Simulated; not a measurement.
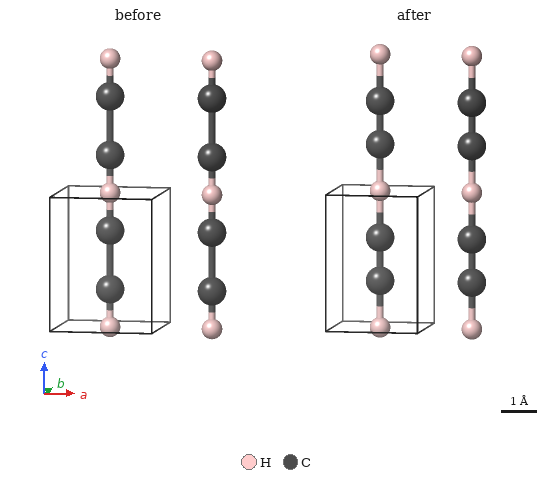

The structure of solid HC2 (a generated structure, set up in P4/mmm) (coarse preliminary run) before (left) and after (right) a relaxation, at one scale.

The picture is a ball-and-stick view of the cell of the calculation, repeated 2 × 1 × 2 with one cell outlined, seen slightly off an axis.

Theory: DFT PBE+D3(BJ), scalar-relativistic, plane waves, PAW. (plane-wave cutoff 420 eV; k-point mesh 6 × 6 × 4; occupations gaussian; smearing width 0.1 eV; no spin polarisation; cell and atoms relaxed; force threshold 0.04 eV/Å; at most 70 steps)

Summarise the run.

Answer. Over 6 accepted moves (8 points after the start) the energy falls by 1505 meV per atom. The largest force component goes from 12 to 0.0066 eV/Å. The pressure goes from −6.79 to −0.32 GPa. The line search rejected the trial step at point 2 of the run, counted from 0. At 1 point the geometry stayed and the basis and grid were re-selected for the new cell (energy shift of 1.9 meV per atom at most each time). The largest moves relative to the cell, 0.24 Å, are those of C atoms. H stays in place. The volume changes by −17.4 %, with a = b 3.025 → 2.725 Å (−9.9 %), c 3.940 → 4.010 Å (+1.8 %). Among the contacts that change: C–C 1.723 → 1.270 Å, C–H 1.109 → 1.370 Å. The space group stays P4/mmm (No. 123). Cost: 18 s on 1 thread of Intel(R) Xeon(R) Processor @ 2.50GHz (Skylake/Cascade Lake) (shared host), peak memory 0.31 GiB.

Limits of the set-up: the k-point mesh may be coarse for a cell with partly filled bands.
